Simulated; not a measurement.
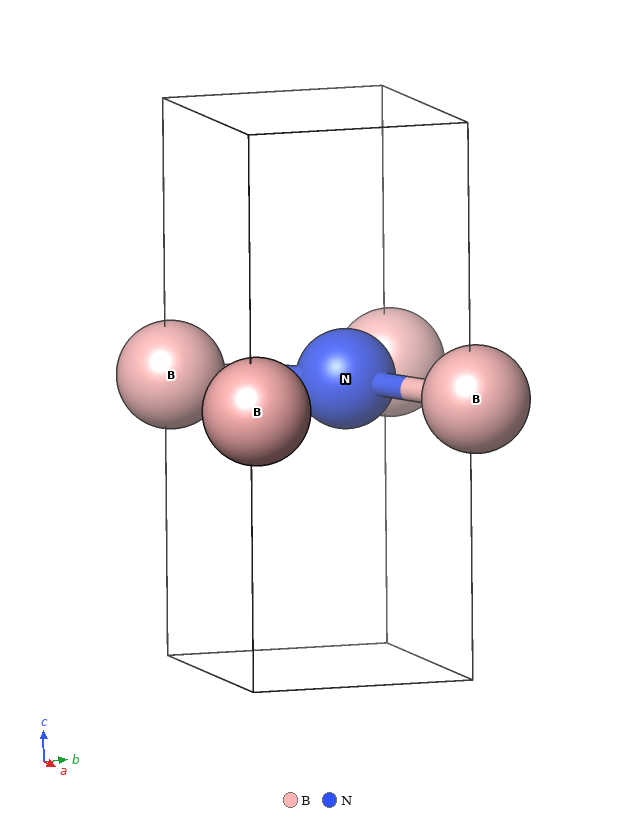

This ball-and-stick model is shown slightly off an axis. Atoms at the boundary of the simulation cell (the box) are drawn once for each face, edge or corner they touch.

```yaml
crystal:
  lattice:
    - [1.25591, -2.17551, -0.01854]
    - [1.25591, 2.17551, -0.01854]
    - [-0.22173, 0.00000, 4.45621]
  atoms:
    - { symbol: B, position: [0.95834, 0.04166, 0.50000] }
    - { symbol: N, position: [0.29166, 0.70834, 0.50000] }
```

Run with DFT PBE, scalar-relativistic, plane waves, PAW and these settings: E_cut = 420 eV, k-point mesh 10×10×6, Gaussian smearing of 0.02 eV, no spin polarisation.

### List the Bader charges.

B +2.22 e; N -2.22 e.

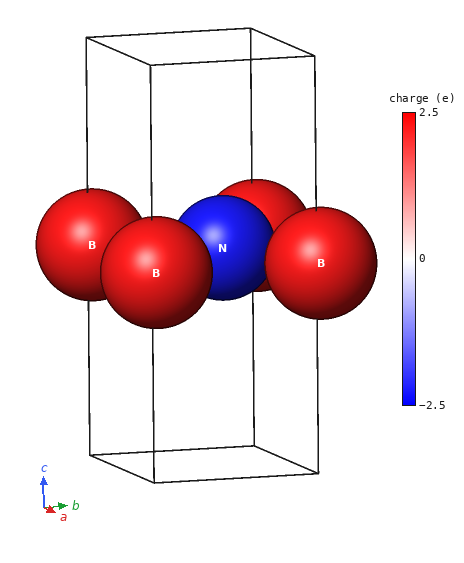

The atoms coloured by those charges.

The model was built from a structure based on an entry of the Crystallography Open Database. Earlier steps of the study, as a rule a relaxation of our own, may have changed the cell and positions, so they can lie some per cent off the listed ones. It went into a calculation with the program.

Timing: the PBE single point behind this (2 atoms in its input) needed 57 s on one thread of Arm Neoverse N1, with a peak memory of 0.32 GiB. Command: `dft run input.yaml --threads 1 --pin off --max-ram 2560MiB --backend cpu --events-out ev --progress --plain --runs-dir out`. The host was shared, so the time is rough. The program was a development build.
